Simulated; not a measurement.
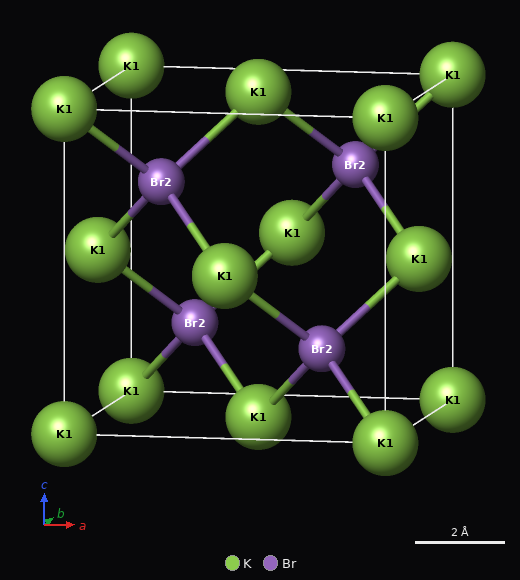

Reference structure: crystalline KBr (a generated structure, set up in F-43m). The picture is a ball-and-stick view of the conventional cell (4 times the calculation's cell), seen slightly off an axis. Lengths and directions refer to the drawn axes.

Method: DFT, PBE, PAW with the program's default frozen-core files, scalar-relativistic. Set-up: plane-wave cutoff 420 eV; k-point mesh 11 × 11 × 11; occupations fermi dirac; smearing width 0.08 eV; no spin polarisation.

Change: All lengths are scaled by +0.8 % (volume +2.5 %), the atoms keeping their fractional coordinates. No relaxation follows.

Q: What does the calculation give for the changed structure?

A: The energy changes by less than 1 meV per atom. Pressure: 0.0 GPa before, −0.2 GPa after. All forces vanish by symmetry. The gap on the k-mesh goes from 4.24 to 4.20 eV. Some distances before and after: Br–K 3.217 → 3.244 Å. The space group stays F-43m (No. 216).

Of two timed runs behind this (inputs of 2 atoms), the shorter took 7.8 s of wall time and the longer 28 s, on one thread (processor not recorded). The program was a development build.
